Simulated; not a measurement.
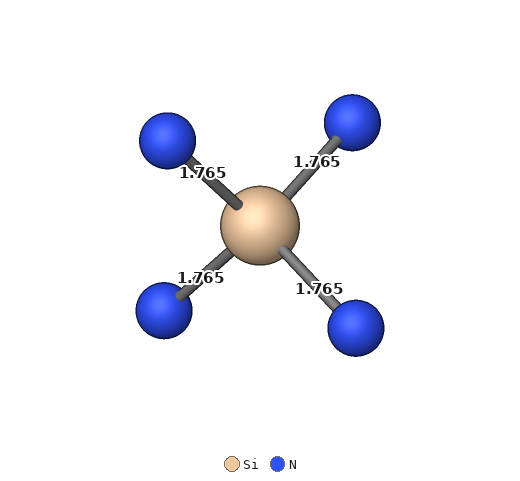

The surroundings of site Si1 (at 0.000, 0.000, 0.500) in Si$_{3}$N$_{4}$ (P-43m), with bond lengths in Å.

Origin of the cell: the end point of a relaxation with DFT PBE, scalar-relativistic, plane waves, PAW; the starting structure was generated, so it need not be a known form of this composition.

```yaml
crystal:
  lattice:
    - [4.13092, 0.00000, 0.00000]
    - [0.00000, 4.13092, 0.00000]
    - [0.00000, 0.00000, 4.13092]
  atoms:
    - { symbol: Si, position: [0.00000, 0.00000, 0.50000] }
    - { symbol: Si, position: [0.00000, 0.50000, 0.00000] }
    - { symbol: Si, position: [0.50000, 0.00000, 0.00000] }
    - { symbol: N, position: [0.23953, 0.23953, 0.23953] }
    - { symbol: N, position: [0.23953, 0.76047, 0.76047] }
    - { symbol: N, position: [0.76047, 0.23953, 0.76047] }
    - { symbol: N, position: [0.76047, 0.76047, 0.23953] }
```

Bond valence s = exp((R0 − d)/b), R0 fitted to published crystal structures with b = 0.37 Å; R0 in Å: Si4+–N 1.740.

**Calculate the bond-valence sum of Si1 from the bonds drawn.**

4 × 0.935 = 3.74 v.u., against a formal valence of 4: underbonded (bonds long for this ion) by 0.26.

**And over the whole structure?**

```json
{"site": "Si1", "x, y, z": "0.000, 0.000, 0.500", "formal valence": "+4", "bond-valence sum": "3.87", "difference": "-0.13"}
{"site": "N1", "x, y, z": "0.240, 0.240, 0.240", "formal valence": "−3", "bond-valence sum": "2.90", "difference": "-0.10"}
```

These sums include all anions within 5 Å. The global instability index (root mean square of the differences over all atoms) is 0.11 v.u.: moderate strain, common in real structures. Cells relaxed with PBE tend to have slightly long bonds, which would lower such sums; a cell held at other lengths needn't follow.

Time and hardware: the PBE cell relaxation behind this (7 atoms in its input) needed 11 s of wall time on one thread of Intel Xeon Platinum 8488C (Sapphire Rapids), with a peak memory of 0.37 GiB. Launch command: `dft run input.yaml --threads 1 --pin off --max-ram 2048MiB --backend cpu --events-out ev --progress --plain --runs-dir out`. The host was shared with other jobs. The program was a development build.
